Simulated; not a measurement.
# GaAs: what the fields show

The calculation's input:

```
crystal:
  lattice:
    - [0.064429474, 2.8531051857, 2.8531051857]
    - [2.8531051857, 0.064429474, 2.8531051857]
    - [2.8531051857, 2.8531051857, 0.064429474]
  atoms:
    - { symbol: Ga, position: [0.0, 0.0, 0.0] }
    - { symbol: As, position: [0.25, 0.25, 0.25] }
scf:
  occupations: { method: fixed }
output:
  forces: true
  stress: true
  eigenvalues: true
  write_density: true
  write_potential: true
  elf: true
  volumetric_format: npy
hamiltonian:
  xc: lda
relax:
  f_tol: 0.0005
  max_steps: 60
kpoints:
  mp_grid: { grid: [10, 10, 10] }
```

Launched as:

```sh
dft run input.yaml --threads 8 --pin off --max-ram 12288MiB --backend cpu --events-out ev --progress --plain --runs-dir out
```

Below, planes, directions and counts refer to the conventional cell (a = 3.94 Å, b = 3.94 Å, c = 10.00 Å, α = 90.00°, β = 90.00°, γ = 120.00°).

Space group R3m; a generated structure, not necessarily the stable one.

Theory: DFT LDA, scalar-relativistic, plane waves, PAW.

The density is the valence pseudo-density of a PAW calculation; it isn't the true density close to the nuclei.

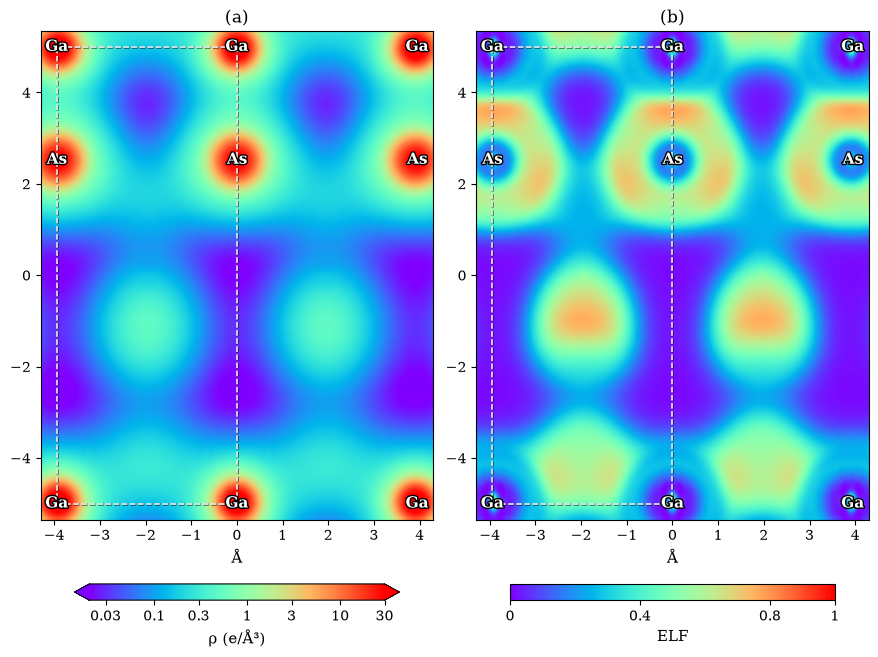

Figure 1. (a) valence electron density; (b) electron localisation function on the (010) plane of the conventional cell.

> Interpret the plot.

- Atoms in the plane: Ga and As.
- Between the atoms the lowest density in this plane is 0.02 e/Å³.
- The features right at Ga lie inside the PAW spheres, where the map follows smoothed inner orbitals and isn't to be read closely.

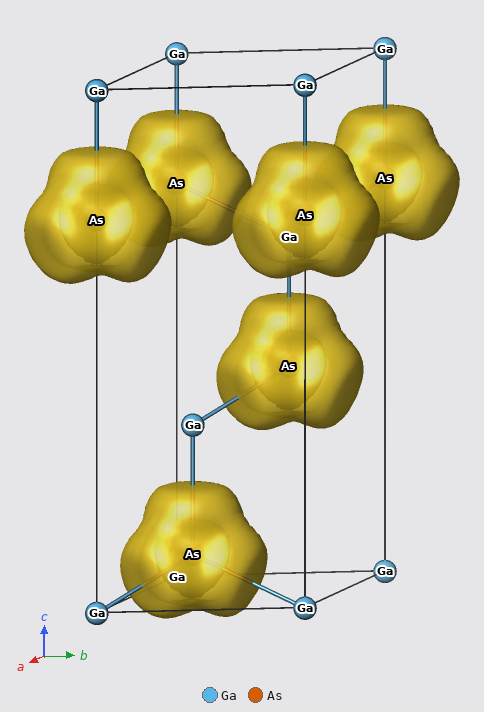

Figure 2. Isosurface of the ELF at 0.6 (yellow), seen slightly off an axis. Only the valence region is drawn (cores and ρ < 0.01 e/Å³ removed). Sticks mark near contacts.

> What do the ELF domains correspond to?

The surface consists of three regions on As in which the atom's valence shell and bonds are merged, counted in one cell of 6 atoms. Regions shared between cells count once. Along the contacts the grid gives the following. Ga–As (2.43 Å): the ELF peaks at about 0.75 between the atoms: localised, covalent bonding.

Cost: the LDA relaxation behind this (2 atoms in its input) took 11 s of wall time on 8 threads of Arm Neoverse N1, with a peak memory of 0.49 GiB. The host was shared with other jobs. The program was a development build.
